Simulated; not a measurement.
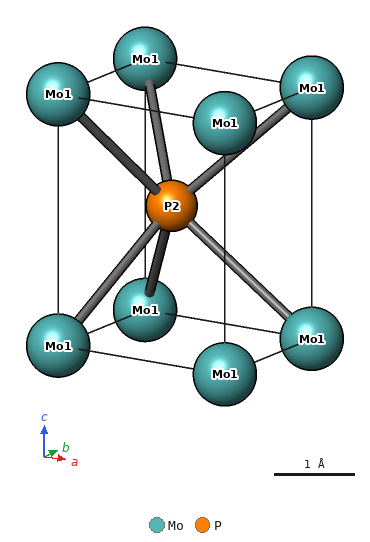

**Figure 1.** The input geometry (ball-and-stick view of the cell of the calculation, seen slightly off an axis; atoms are numbered from 1 in the order of the input).

**Run report: MoP, geometry relaxation**

The run: geometry relaxation of MoP (P-6m2, 2 atoms in the cell). Method and program: DFT, PBE, all-electron LAPW.

**Input file**
```yaml
crystal:
  lattice:
    - [3.2417114077, 0.0, 0.0]
    - [-1.6208557039, 2.8074044308, 0.0]
    - [0.0, 0.0, 3.1943416936]
  atoms:
    - { symbol: Mo, position: [0.0, 0.0, 0.0] }
    - { symbol: P, position: [0.3333333333, 0.6666666667, 0.5] }
kpoints:
  mp_grid: { grid: [15, 15, 13] }
scf:
  occupations: { method: fermi_dirac, width: 0.05 }
  max_iter: 75
hamiltonian:
  xc: pbe
  pseudopotentials: { kind: all_electron, lapw: { basis_error: 0.0005 } }
output:
  forces: true
  stress: true
  eigenvalues: true
relax:
  f_tols: 0.005
  max_steps: 12
  cell: {}
```

Hardware: 1 thread of Intel Xeon (Granite Rapids), 64 GiB of memory available, shared host.

Launch command:
```bash
dft run input.yaml --threads 1 --pin off --max-ram 2048MiB --backend cpu --events-out ev --progress --plain --runs-dir out
```

**What the program printed**
```
Error: YAML parse error: error: line 22 column 3: unknown field `f_tols`, expected one of f_tol, exx_force_gate, max_steps, escape_saddle, max_displacement, constraints, restrain, density_extrapolation, adjacent_minimum, cell, random_displacement
  --> <input>:22:3
   |
20 |   eigenvalues: true
21 | relax:
22 |   f_tols: 0.005
   |   ^ unknown field `f_tols`, expected one of f_tol, exx_force_gate, max_steps, escape_saddle, max_displacement, constraints, restrain, density_extrapolation, adjacent_minimum, cell, random_displacement
23 |   max_steps: 12
24 |   cell: {}
   |
```

**Outcome**

```csv
quantity,value
outcome,refused by the program
space group (tolerance 0.01 Å),P-6m2 (187)
```

This input holds a deliberate fault: a misspelt key (`relax.f_tol`). The program refused the input: “YAML parse error: error: line 22 column 3: unknown field `f_tols`, expected one of f_tol, exx_force_gate, max_steps, escape_saddle, max_displacement, constraints, restrain, density_extrapolation, adjacent_minimum, cell, random_displacement --> <input>:22:3 | 20 | eigenvalues: true 21 | relax: 22 | f_tols: 0.005 | ^ …”

Cost: the run behind this (2 atoms in its input) lasted 0.02 s of wall time on one thread of Intel Xeon 6975P-C (Granite Rapids). The machine was shared with other jobs. The program was a development build.
